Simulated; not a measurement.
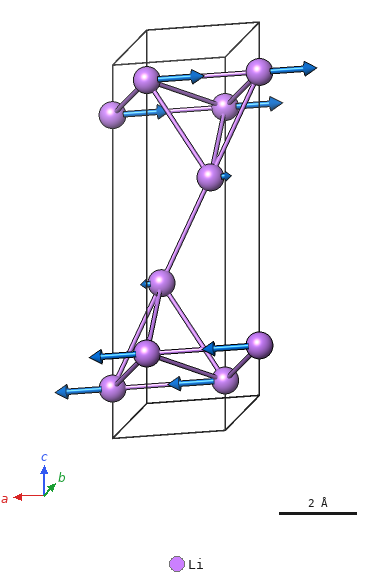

The lowest optical mode of crystalline Li (a generated structure), space group P-3m1 (No. 164), at the zone centre. The blue arrows are the displacements of the atoms (eigenvector over the root of the mass), of arbitrary overall length and sign. A ball-and-stick model of the cell of the calculation, seen from a free direction.

These are results of DFT PBE, scalar-relativistic, plane waves, PAW, not measurements. Settings: plane-wave cutoff 420 eV; k-point mesh 18 × 18 × 6; occupations fermi dirac; smearing width 0.15 eV; no spin polarisation.

The frequencies depend somewhat on the k-mesh and the smearing.

Question: Is this crystal at a minimum with respect to the drawn distortion?

Answer: No. This is the E_g mode (doubly degenerate; one member of the set is drawn) at 74i cm⁻¹, the lowest optical level, Raman-active by symmetry. All motion is along a; atoms of one kind move against one another, with no net shift of any sublattice. The frequency is imaginary, so the structure is unstable against this distortion. Freezing in the drawn pattern lowers the space group from P-3m1 to P-1 (No. 2).

Time and hardware: the PBE phonon run behind this took 4.8 min of wall time on one thread of Arm Neoverse N1, with a peak memory of 1.6 GiB. The command was `dft run input.yaml --threads 1 --pin off --max-ram 2560MiB --backend cpu --events-out ev --progress --plain --runs-dir out`. The host was shared with other jobs. The program was a development build.
